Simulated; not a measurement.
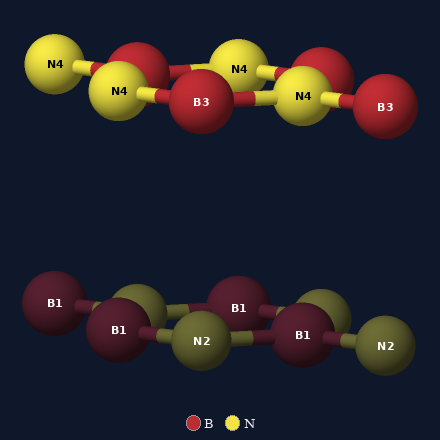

The system is a bilayer of two BN sheets of the honeycomb type, the upper one turned by 180 degrees about the normal (4 atoms in the cell); the picture shows the reference structure; the lower layer is drawn fainter. The upper layer of a bilayer is slid along a line and lifted, both layers rigid. The first coordinate is: slide of the upper layer along the long diagonal of the hexagonal surface cell, from B3 above B1; the second: distance between the facing planes of atoms. The grid has 6 × 6 points. Points are written as (first, second). All energies are given in meV/Å² relative to the two layers apart. All numbers below come from DFT PBE+D3(BJ), scalar-relativistic, plane waves, PAW. Settings: cutoff 420 eV, k-mesh 12×12×1, gaussian smearing 0.05 eV, no spin polarisation.

Its coordinates:

```yaml
crystal:
  lattice:
    - [2.50818, 0.00000, 0.00000]
    - [-1.25409, 2.17215, 0.00000]
    - [0.00000, 0.00000, 17.50000]
  atoms:
    - { symbol: B, position: [0.33333, 0.66667, 0.25714] }
    - { symbol: N, position: [0.66667, 0.33333, 0.25714] }
    - { symbol: B, position: [0.66667, 0.33333, 0.44286] }
    - { symbol: N, position: [0.33333, 0.66667, 0.44286] }
```

Range: slide of the upper layer along the long diagonal of the hexagonal surface cell from 0.00 to 3.62 Å; distance between the facing planes of atoms from 2.98 to 4.78 Å.

**What landscape does the calculation give?**

The lowest grid point is at (1.45 Å, 3.25 Å), −17.0 meV/Å² from the two layers apart. The bottom of the well lies between grid points, at about (1.45 Å, 3.36 Å), about 0.34 meV/Å² lower on the interpolated surface. The highest grid point, (2.90 Å, 2.98 Å), lies 21.1 meV/Å² above the lowest. Round the minimum the two coordinates are nearly uncoupled.

```csv
"second ↓, first →",0.00,0.72,1.45,2.17,2.90,3.62
4.78,−6.7,−6.7,−6.7,−6.7,−6.7,−6.7
4.18,−10.9,−10.9,−11.0,−10.8,−10.6,−10.8
3.78,−14.4,−14.4,−14.7,−14.1,−13.4,−14.0
3.50,−16.4,−16.3,−16.9,−15.4,−13.8,−15.3
3.25,−16.3,−15.9,−17.0,−13.9,−10.2,−13.7
2.98,−10.3,−9.2,−11.5,−4.5,4.1,−4.2
```

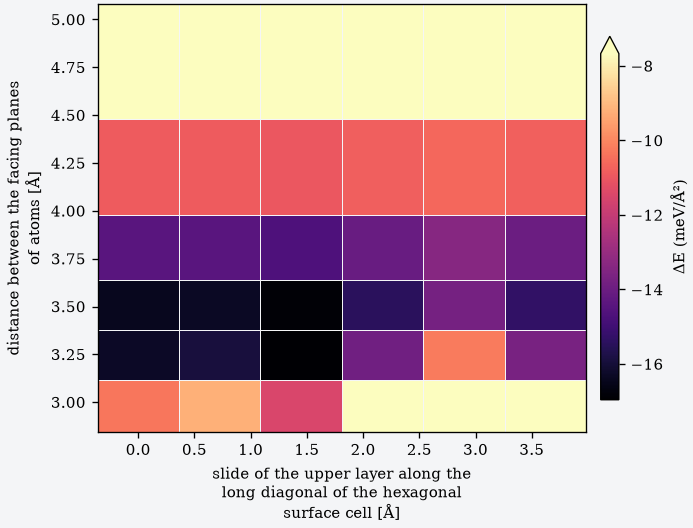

In the figure: one coloured cell a grid point, one colour for all values above the top of the scale.

Time for the 36 points that were run: 3.7 min on 1 thread of Arm Neoverse V1, with other jobs on the host.

PAW datasets: the set soft_1.
